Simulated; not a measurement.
Single-point calculation of HfGe2

The run: single-point calculation of HfGe2 (Cmcm, 6 atoms in the cell). Method and program: DFT PBE, scalar-relativistic, plane waves, PAW, no spin polarisation.

Figures and captions count atoms from 1; the log counts them from 0 in places.

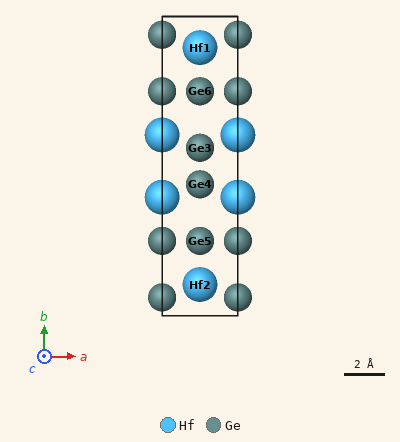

*The structure (spheres-only view of the cell 2 times as large as that of the calculation, set on its symmetry axes, along the c axis; atoms are numbered from 1 in the order of the input).*

Key numbers

| quantity | value |
| --- | --- |
| outcome | converged |
| space group (tolerance 0.01 Å) | Cmcm (63) |
| electrons treated | 108 |
| free energy | −48625.4496 eV |
| Fermi energy | 16.494 eV |
| gap on the k-point mesh | none (metallic) |
| pressure | 0.89 GPa |
| largest force (length of the vector) | 0.200 eV/Å |
| hardware | 8 threads of AMD EPYC (Zen 3), 64 GiB of memory available, shared host |
| wall time | 4.3 s (CPU time 31 s) |
| peak memory | 1 GiB |

Notes

Spin–orbit coupling is left out, which matters for Hf.

Input file
```yaml
crystal:
  lattice:
    - [1.9098082763, -7.5368305165, 0.0]
    - [1.9098082763, 7.5368305165, 0.0]
    - [0.0, 0.0, 3.7581749994]
  atoms:
    - { symbol: Hf, position: [0.604, 0.396, 0.25] }
    - { symbol: Hf, position: [0.396, 0.604, 0.75] }
    - { symbol: Ge, position: [0.939, 0.061, 0.25] }
    - { symbol: Ge, position: [0.061, 0.939, 0.75] }
    - { symbol: Ge, position: [0.25, 0.75, 0.25] }
    - { symbol: Ge, position: [0.75, 0.25, 0.75] }
basis:
  ecutwfc: 420
  ecutrho_ratio: 4
kpoints:
  mp_grid: { grid: [8, 8, 8] }
hamiltonian:
  xc: pbe
scf:
  occupations: { method: gaussian, width: 0.05 }
output:
  forces: true
  stress: true
  eigenvalues: true
```

Launched with:
```bash
dft run input.yaml --threads 8 --pin off --max-ram 15360MiB --backend cpu --events-out ev --progress --plain --runs-dir out
```

Output
```
basis.fft_grid_basis auto: the FFT boxes are laid along the combinations [[1, 1, 0], [0, 1, 0], [0, 0, 1]] of the cell's own vectors, 3.820, 7.775 and 3.758 Å long. The dense box has 27×54×27 points. Along the cell's own vectors, as sized, it would have 54×54×27, 2.00 times as many. Of the 8 symmetry operations that the crystal satisfies within crystal.symmetry.tolerance (time reversal apart; of a slab, those that keep its plane) the dense box along the cell's own vectors carries 8, and the one as laid loses 4 of those. basis.fft_grid_basis: typed keeps the cell's own vectors: state it where this run's energies or levels are differenced outside the engine with another run's, or held beside a run that keeps those vectors.
Engine: dft, x86_64-unknown-linux-gnu
Pseudopotentials: kind: paw
Pseudopotential: Hf, paw, valence charge 26, recommended cutoff 420 eV (normal), Hf.paw
Pseudopotential: Ge, paw, valence charge 14, recommended cutoff 420 eV (normal), Ge.paw
Functional definition: PBE
  parameter kappa = 0.804
  parameter beta = 0.06672455060314922
  exchange = pbe_x(kappa = kappa, mu = beta*pi^2/3)
  correlation = pbe_c(beta = beta)
Crystal: 6 atoms, lattice volume = 108.190 Å³
Basis set: ecut = 420 eV, 2095 PW (Γ), FFT grids on a1+a2, a2, a3, exchange–correlation on 54×108×54 points (8 copies of the dense FFT grid, shifted against one another)
Bands: 65, of which v1, the nominal top of the filled ones, is band 54 counted from 1 (53 counted from 0)
Symmetry: 8 space group operations
Space group: Cmcm (ITA 63), of the structure as read, at distance tolerance 4.8e-5 Å
k-points: 105 of 512
Non-local potential: Hf, projectors of the file, l = 0: 3, l = 1: 2, l = 2: 2, l = 3: 3
Non-local potential: Ge, projectors of the file, l = 0: 2, l = 1: 2, l = 2: 3, l = 3: 1
PAW form: soft (Blöchl's): semilocal exchange-correlation on the pseudo side does not see the compensation charge
PAW one-centre angular grid: Hf, 590 points (default); XC on 64 Gauss nodes
PAW one-centre angular grid: Ge, 590 points (default); XC on 64 Gauss nodes
Initial density: superposition of atomic densities (neutral atoms: chi_scale 0, normalization atom), corrected by the library's trained network
Initial wavefunctions: pseudopotential atomic-orbital guess
Functional: x = pbe(κ = 0.804, μ = 0.2195149727645171), c = pbe(β = 0.06672455060314922)
SCF iter   1: F=—  HF=-48625.448979 eV  |F-HF|=—  |Δ(HF+E_count)|=         —  Δρ=2.70e-3  dr2=1.64e-2  ethr=1.77e-3  ⟨swp⟩=5.6  Hψ=20970  notcnv=0  defer=90
preconditioner: auto → Kerker (q_TF=auto, 2.727 Å⁻¹)  [metal: Δε(μ)=0.006 eV  Ē_g=20.489 eV  σ=0.050 eV  W_gap=0.07  n_scr=44 (ndim 8)  ℏωp=36.4 eV  f_vac=0.000  D(μ)=1.77/eV (n_scr^D=10)]
SCF iter   2: F=—  HF=-48625.449680 eV  |F-HF|=—  |Δ(HF+E_count)|=   7.01e-4  Δρ=1.63e-3  dr2=6.80e-3  ethr=1.52e-5  ⟨swp⟩=2.0  Hψ=8961  notcnv=0  defer=116
SCF iter   3: F=—  HF=-48625.449945 eV  |F-HF|=—  |Δ(HF+E_count)|=   2.64e-4  Δρ=4.06e-4  dr2=5.94e-4  ethr=6.29e-6  ⟨swp⟩=2.0  Hψ=9154  notcnv=0  defer=116
SCF iter   4: F=—  HF=-48625.449667 eV  |F-HF|=—  |Δ(HF+E_count)|=   2.77e-4  Δρ=2.68e-4  dr2=2.20e-4  ethr=5.50e-7  ⟨swp⟩=2.0  Hψ=12104  notcnv=0  defer=116
SCF iter   5: F=—  HF=-48625.449634 eV  |F-HF|=—  |Δ(HF+E_count)|=   3.33e-5  Δρ=9.23e-5  dr2=1.63e-5  ethr=2.03e-7  ⟨swp⟩=3.0  Hψ=11576  notcnv=0  defer=116
SCF iter   6: F=—  HF=-48625.449627 eV  |F-HF|=—  |Δ(HF+E_count)|=   6.89e-6  Δρ=3.79e-5  dr2=3.47e-6  ethr=1.51e-8  ⟨swp⟩=2.0  Hψ=11264  notcnv=0  defer=116
SCF iter   7: F=—  HF=-48625.449627 eV  |F-HF|=—  |Δ(HF+E_count)|=   3.02e-8  Δρ=2.74e-5  dr2=1.35e-6  ethr=3.22e-9  ⟨swp⟩=2.0  Hψ=12024  notcnv=0  defer=116
SCF iter   8: F=-48625.449627 eV  HF=-48625.449627 eV  |F-HF|=1.08e-8  |Δ(HF+E_count)|=   9.63e-8  Δρ=7.19e-6  dr2=7.10e-8  ethr=9.26e-11  ⟨swp⟩=6.9  Hψ=29740  notcnv=0
SCF 1 converged in 8 iterations: F = -48625.449627 eV  dr2 = 7.10e-8
  greatest PAW one-centre occupation: 0.998 electrons in one spin orbital (limit 2), on the Ge atom at site 5 (counted from 0), in its partial waves of l = 2
SCF converged after 8 iterations
Free energy (F): -48625.449627 eV
Harris-Foulkes:  -48625.449627 eV  (|F-HF|=1.08e-8)
Internal energy: -48625.447347 eV  (E = F + TS)
E sigma→0 (E₀):  -48625.448487 eV
Entropy (-TS):   -0.002280 eV (-0.380 meV/atom)
Fermi energy:    16.494146 eV
--- Per-component energies (eV) ---
  E_band       = -299.061757
  E_kinetic    = 1295.349445
  E_local      = -18766.513560  (includes V_loc(G=0)·N_el)
  E_nonlocal   = -817.571708
  E_hartree    = 8589.987503
  E_xc         = -905.130912
  E_vxc        = -795.087933  (∫ρ·V_xc dr)
  E_paw        = -21929.746528  (= ΣΔE_a)
  E_vpaw       = 1604.800136  (= ΣTr[D̂ρ^β])
  E_aug_tail   = 0.001305  (compensation charges beyond the density's cutoff)
  E_ewald      = -16091.822892
  E_smearing   = -0.002280  (= −TS)
  E_closure    = -0.000000  (closes the sum)
  Σ components = -48625.449627   (vs F -48625.449627, Δ=0.00e0)
--- Forces (eV/Å), atoms counted from 1 ---
  atom   1  Hf    -0.00000000    -0.19996089     0.00000000
  atom   2  Hf     0.00000000     0.19996089    -0.00000000
  atom   3  Ge     0.00000000    -0.00366389    -0.00000000
  atom   4  Ge    -0.00000000     0.00366389     0.00000000
  atom   5  Ge    -0.00000000     0.02090512    -0.00000000
  atom   6  Ge     0.00000000    -0.02090512     0.00000000
  max |Σ_I F_I| component: 6.94e-18 eV/Å
--- Stress (GPa, compression-positive) ---
        1.096511      -0.000000      -0.000000
       -0.000000      -0.689160      -0.000000
       -0.000000      -0.000000       2.262676
  P = ⅓ Tr σ = 0.8900 GPa (8.900 kbar)
--- Band table (eV; the first three rows and the last of 105) ---
  k-point 0: bands = ["-45.9705", "-45.9677", "-14.7085", "-14.6665", "-14.6560", "-14.6258", "-14.6245", "-14.6040", "-8.3855", "-8.3519", "-8.3404", "-8.2677", "-8.2658", "-8.2595", "-8.2404", "-8.2175", "-8.2052", "-8.1905", "-8.1772", "-8.1624", "-8.1604", "-8.1474", "-8.1426", "-8.0861", "-8.0684", "-8.0682", "-8.0275", "-7.9998", "3.5537", "4.0268", "4.0291", "4.0336", "4.0342", "4.0356", "4.0365", "4.0401", "4.0412", "4.0420", "4.0450", "4.0459", "4.0466", "4.0506", "4.0543", "5.4063", "7.4290", "12.1922", "13.4056", "13.5348", "13.5972", "13.7761", "14.2896", "14.3775", "14.4541", "16.1953", "17.9628", "18.2127", "18.2953", "18.4417", "18.5104", "18.5382", "18.7318", "19.0280", "20.2138", "20.3410", "20.4136"]
  k-point 1: bands = ["-45.9701", "-45.9675", "-14.7054", "-14.6658", "-14.6561", "-14.6428", "-14.6220", "-14.6170", "-8.3806", "-8.3396", "-8.3350", "-8.2691", "-8.2684", "-8.2519", "-8.2394", "-8.2163", "-8.2116", "-8.1877", "-8.1748", "-8.1597", "-8.1561", "-8.1444", "-8.1407", "-8.0914", "-8.0718", "-8.0712", "-8.0319", "-8.0143", "3.7312", "4.0288", "4.0300", "4.0337", "4.0338", "4.0355", "4.0373", "4.0387", "4.0425", "4.0435", "4.0437", "4.0465", "4.0477", "4.0500", "4.0537", "5.5489", "7.6057", "11.2030", "12.3875", "13.6394", "13.7293", "14.1538", "14.2781", "14.3156", "14.9000", "16.8715", "16.8943", "17.5289", "17.6993", "17.9887", "18.7140", "19.3302", "19.4742", "19.5546", "20.4011", "20.6993", "20.9189"]
  k-point 2: bands = ["-45.9691", "-45.9671", "-14.7003", "-14.6748", "-14.6639", "-14.6564", "-14.6446", "-14.6258", "-8.3665", "-8.3203", "-8.3041", "-8.2789", "-8.2685", "-8.2416", "-8.2306", "-8.2287", "-8.2091", "-8.1824", "-8.1692", "-8.1584", "-8.1400", "-8.1357", "-8.1340", "-8.1068", "-8.0809", "-8.0798", "-8.0551", "-8.0445", "4.0094", "4.0271", "4.0324", "4.0338", "4.0341", "4.0350", "4.0394", "4.0420", "4.0443", "4.0451", "4.0467", "4.0473", "4.0484", "4.0490", "4.2982", "5.9750", "8.0219", "9.6080", "10.9147", "13.4484", "14.0439", "14.1564", "14.2834", "14.4261", "15.7098", "15.9601", "16.8190", "17.4074", "17.4579", "17.9358", "18.6938", "19.5299", "19.5427", "20.0803", "20.3243", "21.2258", "21.4820"]
  k-point 104: bands = ["-45.9672", "-45.9672", "-14.7193", "-14.7193", "-14.6590", "-14.6590", "-14.6442", "-14.6442", "-8.3192", "-8.3192", "-8.2763", "-8.2763", "-8.2579", "-8.2579", "-8.1861", "-8.1861", "-8.1829", "-8.1829", "-8.1662", "-8.1662", "-8.1596", "-8.1596", "-8.1087", "-8.1087", "-8.1077", "-8.1077", "-8.0883", "-8.0883", "4.0227", "4.0227", "4.0303", "4.0303", "4.0346", "4.0346", "4.0388", "4.0388", "4.0454", "4.0454", "4.0482", "4.0482", "4.0522", "4.0522", "6.6520", "6.6520", "7.0046", "7.0046", "12.2144", "12.2144", "13.3593", "13.3593", "14.1958", "14.1958", "15.9595", "15.9595", "16.3347", "16.3347", "18.8731", "18.8731", "19.2707", "19.2707", "19.8410", "19.8410", "20.4847", "20.4847", "22.3728"]
```

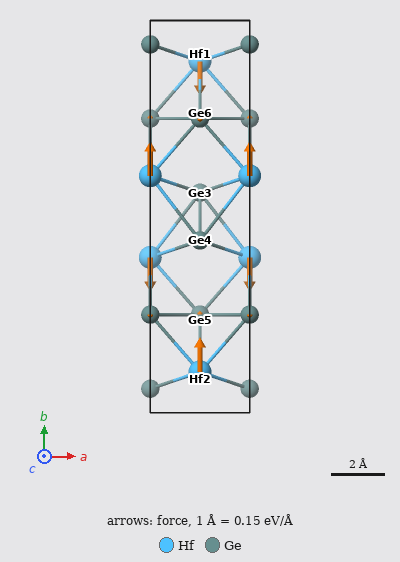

*Forces on the atoms as orange arrows (ball-and-stick view of the cell 2 times as large as that of the calculation, set on its symmetry axes, along the c axis; atoms are numbered from 1 in the order of the input); the smallest are left out.*

The largest act on Hf1, Hf2 (0.20 eV/Å). The geometry is not a stationary point of this energy.
